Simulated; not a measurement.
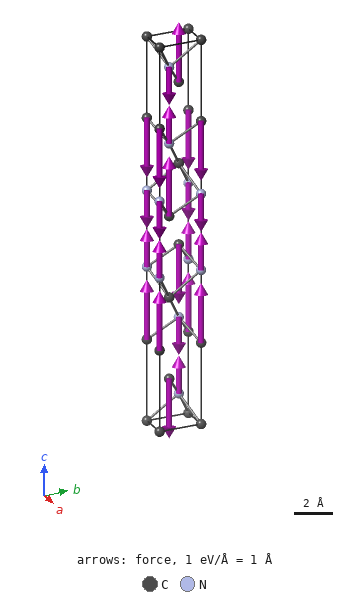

Starting geometry of crystalline C$_{3}$N$_{2}$ (a generated structure, set up in R-3m) (coarse preliminary run) with the computed forces as purple arrows. The picture is a ball-and-stick view of the conventional cell (3 times the calculation's cell), seen slightly off an axis. Lengths and directions refer to the drawn axes.

Theory: DFT PBE, scalar-relativistic, plane waves, PAW. Settings: plane-wave cutoff 420 eV; k-point mesh 6 × 6 × 6; occupations gaussian; smearing width 0.1 eV; no spin polarisation; cell and atoms relaxed; force threshold 0.04 eV/Å; at most 70 steps.

Q: What follows when this structure is relaxed?

A: It isn't relaxed: the largest force vector, on C atoms, is 3.28 eV/Å. The atoms end up moving mostly along the starting forces (cosine between the two patterns 0.98). The largest moves relative to the cell, 0.90 Å, are those of C atoms. Largest moves by element: C 0.90 Å, N 0.89 Å. Cell: a = b 3.057 → 2.341 Å (−23.4 %), c 21.130 → 27.714 Å (+31.2 %). Volume −23.1 %. Among the contacts that change: C–N 2.269 → 3.072 Å, C–N 2.104 → 1.381 Å. The space group stays R-3m (No. 166). Over 25 accepted moves (31 points after the start) the energy falls by 2509 meV per atom. Largest force component: 3.3 eV/Å at the start, 0.018 eV/Å at the end. Pressure: −40.05 GPa at the start and 0.16 GPa at the end. The line search rejected the trial step at point 18 of the run, counted from 0. At 5 points the geometry stayed and the basis and grid were re-selected for the new cell (energy shift of 15.9 meV per atom at most each time).

Time and hardware: the PBE cell relaxation behind this (5 atoms in its input) took 59 s of wall time on one thread of Arm Neoverse V1, with a peak memory of 0.33 GiB. Launch command: `dft run input.yaml --threads 1 --pin off --max-ram 2560MiB --backend cpu --events-out ev --progress --plain --runs-dir out`. The host was shared with other jobs. The program was a development build.
